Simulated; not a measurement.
# RbSi: what the fields show

```
Rb Si
1.0
     9.93379    0.00000    0.00000
     0.00000    9.93379    0.00000
     0.00000    0.00000    9.93379
Rb Si
16 16
Direct
  0.62500 0.12500 0.12500
  0.12500 0.62500 0.12500
  0.12500 0.12500 0.62500
  0.62500 0.62500 0.62500
  0.87500 0.37500 0.12500
  0.37500 0.87500 0.12500
  0.37500 0.37500 0.62500
  0.87500 0.87500 0.62500
  0.87500 0.12500 0.37500
  0.37500 0.62500 0.37500
  0.37500 0.12500 0.87500
  0.87500 0.62500 0.87500
  0.62500 0.37500 0.37500
  0.12500 0.87500 0.37500
  0.12500 0.37500 0.87500
  0.62500 0.87500 0.87500
  0.12500 0.12500 0.12500
  0.62500 0.62500 0.12500
  0.62500 0.12500 0.62500
  0.12500 0.62500 0.62500
  0.37500 0.37500 0.12500
  0.87500 0.87500 0.12500
  0.87500 0.37500 0.62500
  0.37500 0.87500 0.62500
  0.37500 0.12500 0.37500
  0.87500 0.62500 0.37500
  0.87500 0.12500 0.87500
  0.37500 0.62500 0.87500
  0.12500 0.37500 0.37500
  0.62500 0.87500 0.37500
  0.62500 0.37500 0.87500
  0.12500 0.87500 0.87500
```

Space group Fd-3m; a structure generated by program, which may or may not match a known phase.

Computed with DFT PBE, scalar-relativistic, plane waves, PAW.

The density is the valence pseudo-density of a PAW calculation; it isn't the true density close to the nuclei.

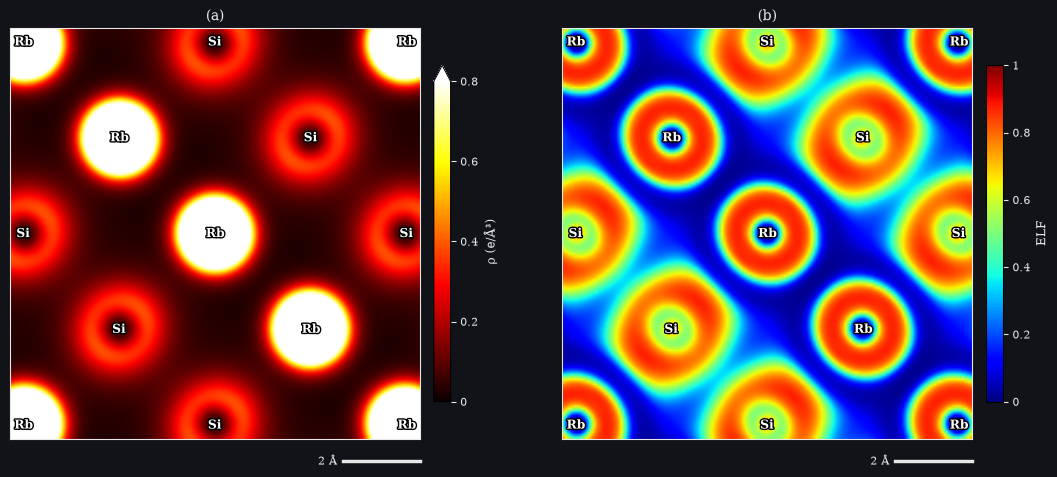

Figure 1. (a) valence pseudo-density; (b) ELF on the (100) plane of the conventional cell.

**What does the map show?**

The section cuts through Rb and Si sites.
Rb–Si (3.51 Å): the density is about 0.08 e/Å³ at the midpoint; the ELF peaks at about 0.90 in the valence shell of Si, 1.0 Å from its nucleus, and drops to about 0.05 between the two atoms.
Between the atoms the lowest density in this plane is 0.03 e/Å³.
The features right at Rb lie inside the PAW spheres, where the map follows smoothed inner orbitals and isn't to be read closely.

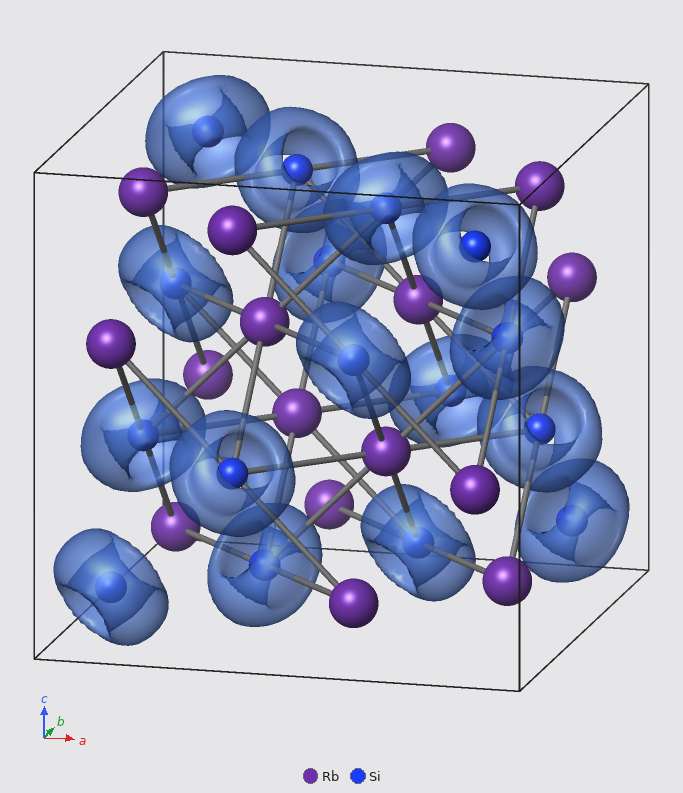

Figure 2. Isosurface of the ELF at 0.8 (blue), seen slightly off an axis. Core shells and regions of very low density are left out. Sticks mark near contacts.

**What do the ELF domains correspond to?**

At this value the surface marks out 16 regions wrapped around Si (the valence shell of each), counted in one cell of 32 atoms. Any copies at cell faces, edges or corners count once.

**Metal or insulator at this level of theory?**

It has no gap at the Fermi level at this level of theory.

Timing: the PBE cell relaxation behind this (8 atoms in its input) needed 2.5 min on one thread of Intel Xeon at 2.5 GHz (Skylake/Cascade Lake), with a peak memory of 0.58 GiB. Launch command: `dft run input.yaml --threads 1 --pin off --max-ram 2560MiB --backend cpu --events-out ev --progress --plain --runs-dir out`. The host was shared, so the time is rough. The program was a development build.
